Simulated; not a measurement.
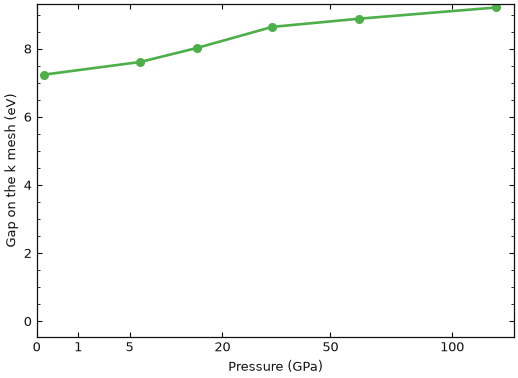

Smallest gap on the k mesh (the pressure axis goes as the square root).

System: fluorite-type CaF₂, space group Fm-3m, 3 atoms in the primitive cell; at the first point, cubic a = 5.420 Å, relaxed at zero pressure beforehand. The cell is squeezed uniformly and kept in this structure, whether or not it stays the stable one. Method: PBEsol, all-electron LAPW, no spin polarisation, no spin-orbit coupling, 10×10×10 k mesh, Fermi-Dirac smearing of 0.05 eV.

> How does the gap change along the series?

The gap grows from 7.24 eV at 0 GPa to 9.21 eV at 122 GPa.

```csv
pressure,gap (eV),V/V0
0 GPa,7.24,1.00
6 GPa,7.61,0.94
15 GPa,8.02,0.88
32 GPa,8.64,0.80
60 GPa,8.88,0.72
122 GPa,9.21,0.62
```

LDA, GGA and most meta-GGA functionals understate gaps.

Time and hardware: 6 timed runs behind this (inputs of 3 atoms) needed 6.4 to 11 s of wall time each (median 7.2 s), on one thread of Intel Xeon Platinum 8488C (Sapphire Rapids). The hosts were shared, and the program was a development build.
